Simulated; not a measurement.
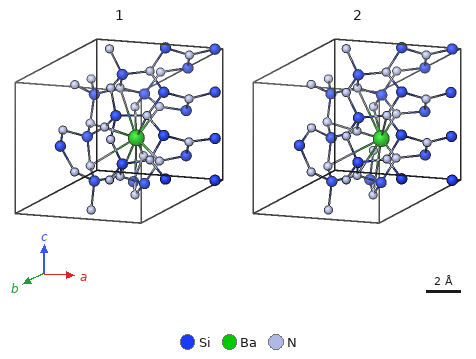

Two geometries of a defect cell of composition Si₁₇BaN₂₄ (cell charge −2), drawn at one scale. One is the start of a relaxation, the other its converged end. A ball-and-stick model of the cell of the calculation, reduced to other axes (origin shifted), seen from a free direction. Lengths and directions refer to the drawn axes.

Computed with DFT, PBEsol, PAW, plane waves. Set-up: plane-wave cutoff 420 eV; k-point mesh 1 × 1 × 1; mesh shifted by (0.25, 0.25, 0.25); no spin polarisation; atoms relaxed in a fixed cell; force threshold 0.03 eV/Å; at most 80 steps.

### Which one is relaxed?

Structure 1 is the relaxed one. The atoms of the start lie slightly off their symmetric places, so part of the fall in energy undoes that. After 13 geometry steps the energy has fallen by 21.006 eV per cell of the calculation. Largest force component: 21 eV/Å at the start, 0.014 eV/Å at the end. An N atom moves most: 1.05 Å along [−2 −1 0]. By element the largest moves are N 1.05 Å, Si 0.51 Å, Ba 0.42 Å. The cell stays as it was. Among the contacts that change: N–Si 3.327 → 1.994 Å, Ba–N 1.704 → 2.455 Å, Ba–N 1.731 → 2.385 Å, Ba–N 1.724 → 2.347 Å. New bonds form, among them: N–Si (3.33 → 1.99 Å). Among the angles between lasting bonds that change: Si–N–Si 121.3° → 164.6°, N–Si–N 113.0° → 153.3°, Si–N–Si 124.5° → 97.5°.

Limits of the set-up: the periodic images lie only 7.6 Å apart, so the values are limited by the cell's size; the cell is charged, on a uniform background, and energies carry no finite-size correction.

Timing: the PBEsol relaxation behind this (42 atoms in its input) took 27 s on 7 threads of Arm Neoverse V2. Command: `dft run in.yaml --threads 7 --pin off --max-ram 13300MiB --runs-dir r --events-out ev --progress --plain`. The host was shared, and the program was a development build.
